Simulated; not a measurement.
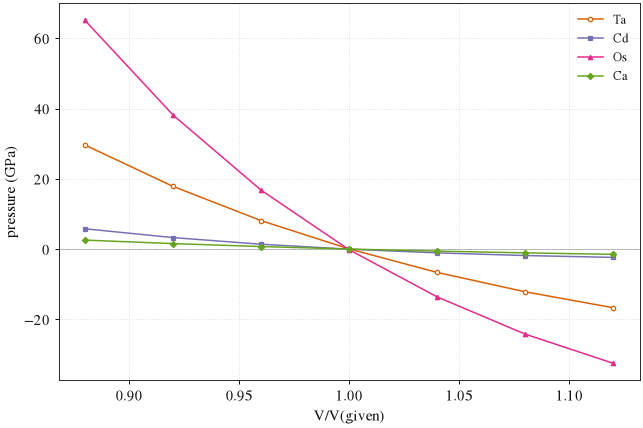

**Figure.** Pressure against V/V(given), with one curve for each element, for Ca, Cd, Os and Ta (all in space group P6_3/mmc (No. 194)).

Settings that differ: Ta: k mesh 14×14×4; Cd: k mesh 13×13×4; Os: k mesh 15×15×4; Ca: k mesh 10×10×3; V(given) differs: Ta 19.13 Å³/atom, Cd 24.35 Å³/atom, Os 14.49 Å³/atom, Ca 44.57 Å³/atom.

The fitted equilibrium volumes, smallest first, are Os 14.47, Ta 19.11, Cd 24.32, Ca 44.56 Å³/atom. The fitted bulk moduli, smallest first, are Ca 16, Cd 31, Ta 184, Os 378 GPa. For Ta, the pressure falls from 29.63 GPa at V/V(given) 0.88 to −16.71 GPa at 1.12, and changes sign near 1.00. For Cd, the pressure falls from 5.78 GPa at V/V(given) 0.88 to −2.37 GPa at 1.12, and changes sign near 1.00. For Os, the pressure falls from 65.13 GPa at V/V(given) 0.88 to −32.53 GPa at 1.12, and changes sign near 1.00.

Method: plane-wave DFT, scalar-relativistic PAW made under PBE with cores redone for the functional, no dispersion; the given relaxed cell is scaled uniformly, energy at zero smearing counts from the unscaled cell, pressure at the given Fermi-Dirac smearing is positive in compression. Level: RPBE, no spin polarisation.

wave cutoff 420 eV; smearing width 0.1 eV.

Timing: 28 timed runs behind this (RPBE equation of state; inputs of 4 atoms) needed 2.8 to 5.7 s of wall time each (median 3.7 s), on 2 threads of various Intel Xeon processors (where recorded). Some hosts were shared with other jobs. The program was a development build.
